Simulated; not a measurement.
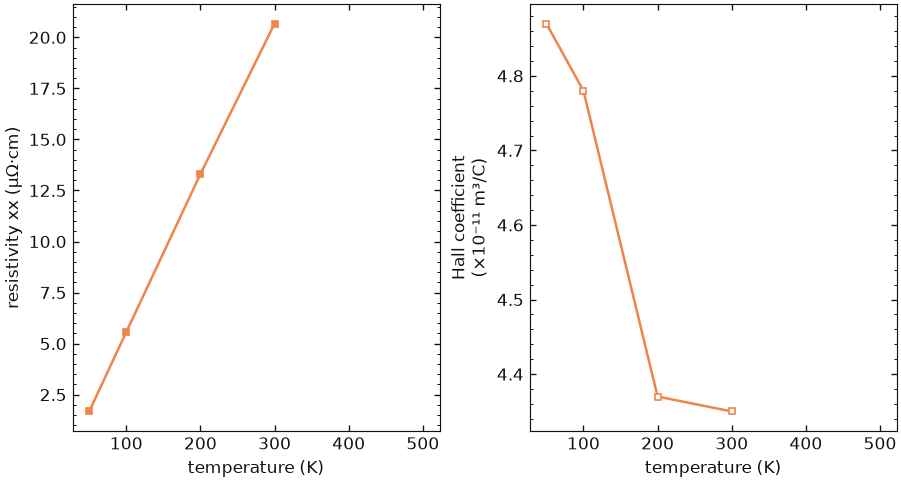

The plot gives the computed resistivity xx and Hall coefficient against temperature for ScCu, space group Pm-3m (No. 221) (cell built by us, not taken from a database).

The given structure:
```
Sc Cu
1.0
     3.25983    0.00000    0.00000
     0.00000    3.25983    0.00000
     0.00000    0.00000    3.25983
Sc Cu
1 1
Cartesian
  0.0000 0.0000 0.0000
  1.6299 1.6299 1.6299
```

Calculation: plane-wave density functional theory, PAW datasets, Methfessel-Paxton smearing 0.2 eV: resistivity and Hall coefficient from the Boltzmann equation with scattering by harmonic phonons alone, displaced supercell. Level: PBE, no spin polarisation.

```csv
setting,value
PAW set,soft_2
wave cutoff,420 eV
k mesh,10×10×10
supercell,"(2, 2, 2)"
fine mesh,20×20×20
```

The resistivity zz equals the resistivity xx.

The point at temperature 500 K is left out of the plot. What does the calculation give there?

| temperature (K) | resistivity xx (μΩ·cm) | Hall coefficient (×10⁻¹¹ m³/C) |
| --- | --- | --- |
| 500 | 35.1 | 4.37 |

Caveats: not converged in the fine mesh; small supercell, couplings not converged in it.

Time and hardware: a run of the PBE phonon calculation behind this needed 44 s of wall time on 8 threads of Arm Neoverse V2, with a peak memory of 2.4 GiB. Command: `dft run input.yaml --threads 8 --pin off --max-ram 15360MiB --backend cpu --events-out ev --progress --plain --runs-dir out`. The host was shared with other jobs. The program was a development build.
